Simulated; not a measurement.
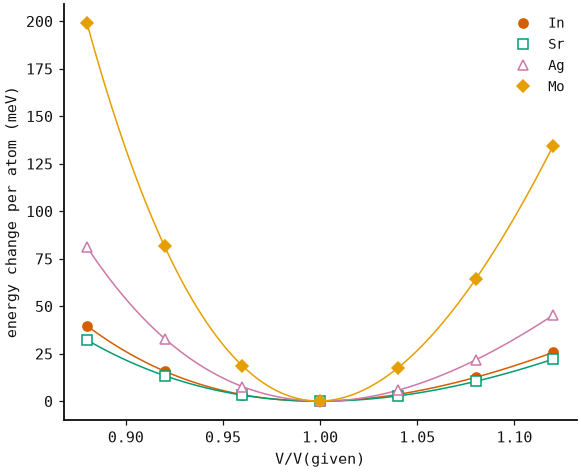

Plotted: energy change per atom against V/V(given), with one curve for each element, for Ag, In, Mo and Sr (all in space group P6_3/mmc (No. 194)).

Calculation: plane-wave DFT, scalar-relativistic PAW made under PBE with cores redone for the functional, no dispersion; the given relaxed cell is scaled uniformly, energy at zero smearing counts from the unscaled cell, pressure at the given Fermi-Dirac smearing is positive in compression. Level: BLYP, no spin polarisation.

wave cutoff 420 eV; smearing width 0.1 eV.

Settings that differ: In: k mesh 12×12×3; Sr: k mesh 10×10×3; Ag: k mesh 14×14×4; Mo: k mesh 14×14×4; V(given) differs: In 31.16 Å³/atom, Sr 56.41 Å³/atom, Ag 19.30 Å³/atom, Mo 16.73 Å³/atom.

Tabulate the plotted points.

In:
```tsv
V/V(given)	energy change per atom (meV)
0.88	39.66
0.92	15.77
0.96	3.41
1.00	0.00
1.04	3.55
1.08	12.51
1.12	25.67
```

Sr:
```tsv
V/V(given)	energy change per atom (meV)
0.88	32.18
0.92	13.40
0.96	3.16
1.00	0.00
1.04	2.74
1.08	10.39
1.12	22.12
```

Ag:
```tsv
V/V(given)	energy change per atom (meV)
0.88	81.15
0.92	32.92
0.96	7.68
1.00	0.00
1.04	5.72
1.08	21.65
1.12	45.28
```

Mo:
```tsv
V/V(given)	energy change per atom (meV)
0.88	199
0.92	81
0.96	19
1.00	0
1.04	17
1.08	64
1.12	134
```

Time and hardware: 28 timed runs behind this (BLYP equation of state; inputs of 4 atoms) took 2 to 13 s of wall time each (median 4.7 s), on 2 threads of Arm Neoverse V1 or Intel Xeon 6975P-C (Granite Rapids), where recorded. Some hosts were shared with other jobs. The program was a development build.
